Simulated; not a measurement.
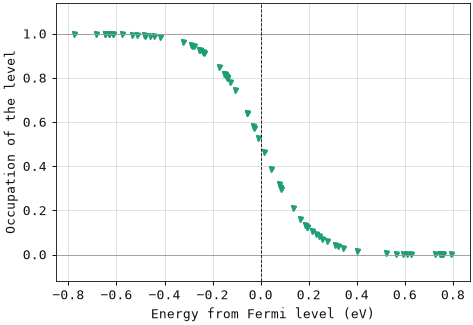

Occupations of the one-electron levels of the k mesh against their energy, from a run on TiO, space group Fm-3m, 4 atoms in the cell, with the program.

Which smearing scheme was used (Fermi-Dirac, Gaussian, Methfessel-Paxton or cold), and about what width?

Fermi-Dirac smearing with a width of 0.1 eV. The occupations stay between 0 and 1 and have long exponential tails; the slope at the Fermi level is 1/(4 × width).

Timing: the run behind this (4 atoms in its input) took 85 s (wall time) on one thread of Arm Neoverse V2. The host was shared with other jobs. The program was a development build.
